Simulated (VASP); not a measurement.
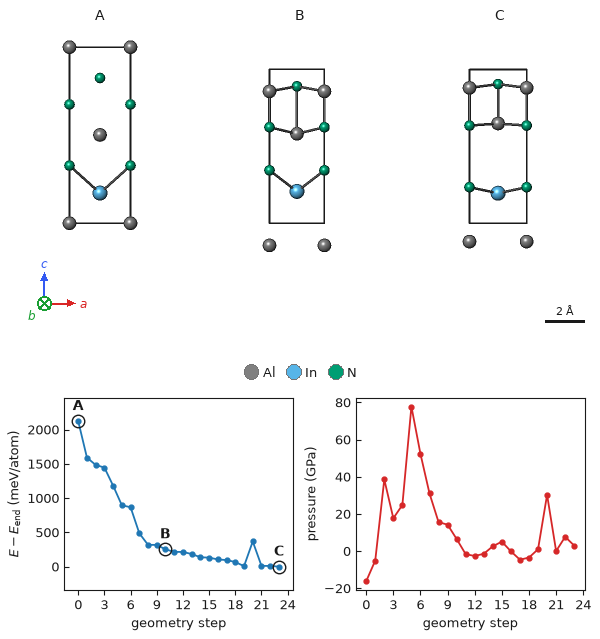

Frames of a relaxation of a crystal of Al$_{2}$InN$_{3}$ (a generated structure, set up in P4mm), marked on the history of the run. Style: ball-and-stick. Shown: the cell of the calculation, along the b axis.

The run lets cell and atoms move.

Computed with VASP 6.6.1, Kohn-Sham DFT of a periodic cell, PBE, VASP PAW PBE potentials, recommended.

The input:
```
ALGO = Fast
EDIFF = 1E-4
EDIFFG = -0.08
ENCUT = 520
GGA = PE
IBRION = 2
ISIF = 3
ISMEAR = 0
LASPH = True
LCHARG = False
LREAL = False
LWAVE = False
NELM = 60
NSW = 24
PREC = Normal
SIGMA = 0.15
```

Command:
```bash
cat potpaw_PBE.64/Al/POTCAR potpaw_PBE.64/In_d/POTCAR potpaw_PBE.64/N/POTCAR > POTCAR
mpirun -np 1 vasp_std > vasp.out
```

**Describe the path.**

The relaxation stopped without meeting its thresholds, so the last structure isn't shown to be converged. The energy falls by 2124 meV per atom in 23 geometry steps. Largest force component: 4.5 eV/Å at the start, 1.4 eV/Å at the end. Pressure: −16.18 GPa at the start and 2.99 GPa at the end. The largest move relative to the cell is that of an Al atom, 1.17 Å along +c. By element the largest moves are Al 1.17 Å, N 0.74 Å, In 0.19 Å. Cell: a = b 3.157 → 2.959 Å (−6.3 %), c 9.113 → 7.957 Å (−12.7 %). Volume −23.3 %. Near-neighbour distances that change, for instance: Al–N 2.964 → 1.952 Å, Al–N 2.947 → 2.039 Å, In–N 3.156 → 2.309 Å, Al–N 2.744 → 2.101 Å. New near contacts form: Al–N (2.73 → 2.09 Å), Al–N (2.74 → 2.10 Å), Al–N (2.95 → 2.04 Å), Al–N (2.96 → 1.95 Å). Bond angles that change, for instance: In–N–In 115.0° → 163.1°, In–N–In 73.2° → 88.8°. The space group stays P4mm (No. 99). The volume changes by over a tenth within one run on a fixed set of plane waves, so the end point should be relaxed again from the new cell. It ran on 1 thread of Intel(R) Xeon(R) Platinum 8259CL CPU @ 2.50GHz (Skylake/Cascade Lake) (shared host). From step 0 to 10: an Al atom moves most (1.15 Å), volume −29.0 %, energy −1871 meV per atom. From step 10 to 23: an N atom moves most (0.87 Å), volume +8.0 %, energy −253 meV per atom.

```csv
step,"E − E(0), meV/atom","largest force component, eV/Å","pressure, GPa","volume, Å³/atom"
0,0.00,4.4803,-16.18,15.143
1,-532.38,6.2107,-5.06,12.030
2,-639.16,6.7848,38.57,9.466
3,-677.70,6.9754,17.70,10.305
4,-942.08,5.8111,24.83,9.861
5,-1228.10,5.2885,77.77,8.607
6,-1256.51,4.8108,52.30,9.059
7,-1636.39,3.5135,31.04,9.647
8,-1805.74,2.6428,15.63,10.345
9,-1806.11,2.9354,14.24,10.397
10,-1871.21,2.5675,6.54,10.746
11,-1907.76,2.3347,-1.62,11.245
12,-1909.27,2.2939,-2.59,11.344
13,-1939.20,1.9884,-1.41,11.351
14,-1986.86,0.9956,2.64,11.365
15,-1992.03,1.0274,5.11,11.369
16,-2018.26,0.9120,-0.08,11.758
17,-2027.79,0.8939,-4.59,12.188
18,-2056.15,0.9110,-3.44,12.088
19,-2116.36,1.4139,1.04,11.775
20,-1756.09,16.1998,30.31,11.091
21,-2112.29,1.4769,0.06,11.743
22,-2113.24,2.8287,7.72,11.426
23,-2124.20,1.3762,2.99,11.609
```

Limits of the set-up: without a dispersion correction the spacing of layers or molecules that only dispersion holds together is unreliable.

Time and hardware: the PBE cell relaxation behind this (6 atoms in its input) lasted 5 min of wall time on one MPI rank of Intel Xeon Platinum 8259CL (Skylake/Cascade Lake). The machine was shared with other jobs.
